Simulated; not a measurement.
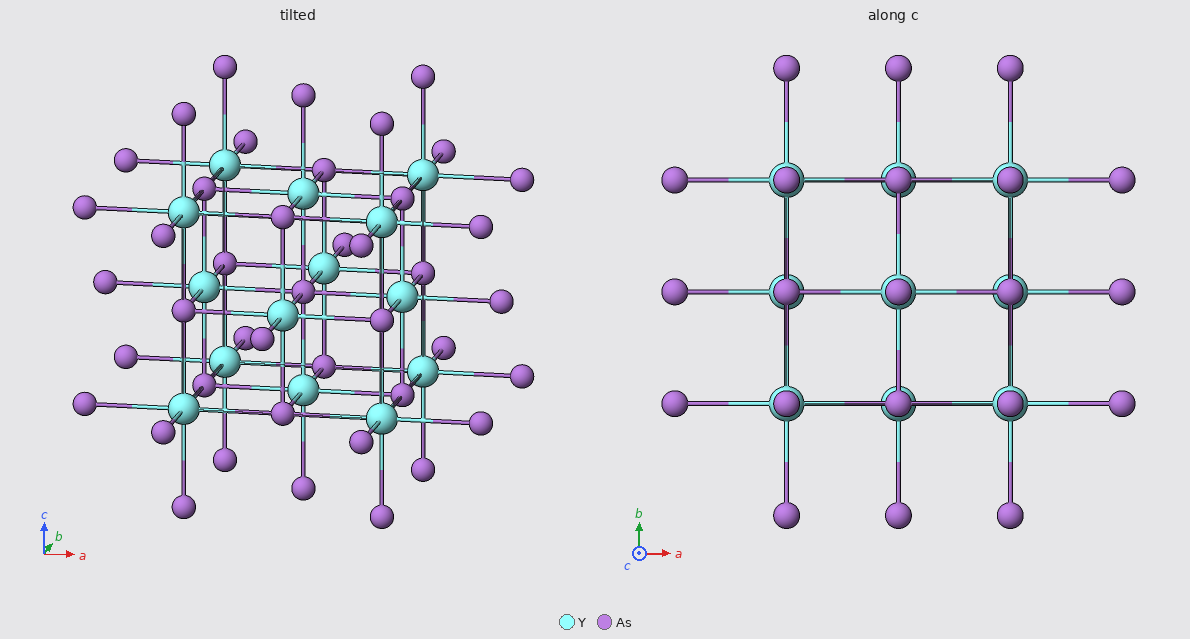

An orthographic ball-and-stick view of the structure, slightly off an axis and along the c axis. One conventional unit cell is framed, with atoms on its boundary repeated. Some neighbours outside the box are added.

YAs, space group Fm-3m (No. 225), a = 5.83 Å, b = 5.83 Å, c = 5.83 Å, α = 90.00°, β = 90.00°, γ = 90.00°.

Theory: DFT, r2SCAN, plane waves, PAW. Numerical settings: plane-wave cutoff 500 eV, k-points about 0.31 Å⁻¹ apart, Fermi-Dirac smearing of 0.02 eV, no spin polarisation.

How large a gap does the method give, if there is one?

Answer. A metal: bands cross the Fermi level.

What is the pressure at this volume?

Answer. The computed pressure is 0.0 GPa, close to zero.

The model was built from a structure type filled with these elements by a generator (whether the compound takes this form wasn't checked). Earlier steps of the study may have refined or changed the cell and positions. It went into a calculation with the program.

Cost: the r2SCAN single point behind this (2 atoms in its input) took 2.1 s on 4 threads (processor not recorded). Command: `dft run input.yaml --threads 4 --pin off --max-ram 3686MiB --backend cpu --events-out ev --progress --plain --runs-dir out`. The program was a development build.
